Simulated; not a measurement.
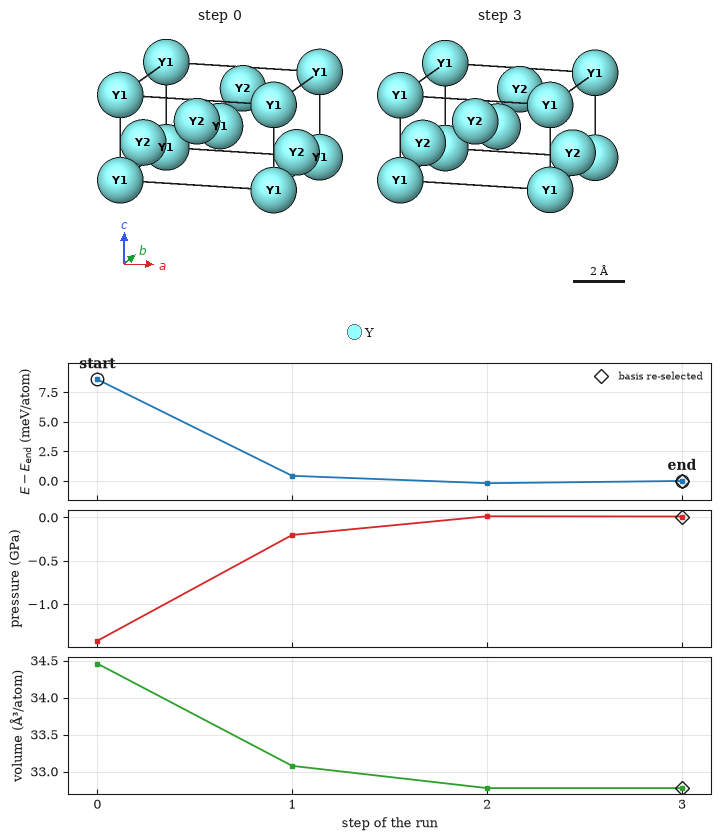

First and last geometry of a relaxation of crystalline Y (built on the beta-tin_141 type), with the history of the run. Style: spheres-only. Shown: the conventional cell (2 times the calculation's cell), slightly off an axis. Lengths and directions refer to the drawn axes.

Case: beta-tin type (I4_1/amd, No. 141).

Theory: DFT r2SCAN, scalar-relativistic, plane waves, PAW. Settings: plane-wave cutoff 500 eV; k-point mesh 18 × 18 × 18; occupations gaussian; smearing width 0.1 eV; no spin polarisation; cell and atoms relaxed; force threshold 0.01 eV/Å; at most 80 steps.

### Did the run converge, and what did it change?

It converged. After 2 accepted moves (3 points after the start) the energy has fallen by 8.6 meV per atom. All forces vanish by symmetry, so only the cell relaxes. The pressure goes from −1.42 to 0.01 GPa. At 1 point the geometry stayed and the basis and grid were re-selected for the new cell (energy shift of 0.2 meV per atom at most each time). No atom moves by more than 0.005 Å relative to the cell. The drawn cell changes as follows: a = b 6.322 → 6.177 Å (−2.3 %), c 3.449 → 3.436 Å (−0.4 %); the volume changes by −4.9 %. Near-neighbour distances that change, for instance: Y1–Y2 3.276 → 3.206 Å, Y1–Y1 3.449 → 3.436 Å. The space group stays I4_1/amd (No. 141).

```
step  E − E(0), meV/atom  pressure, GPa  volume, Å³/atom                      note
   0                0.00          -1.42           34.460                          
   1               -8.16          -0.20           33.077                          
   2               -8.78           0.01           32.776                          
   3               -8.59           0.01           32.776  same geometry, new basis
```

Timing: the r2SCAN cell relaxation behind this (2 atoms in its input) took 2.5 min (wall time) on one thread (processor not recorded). The program was a development build.
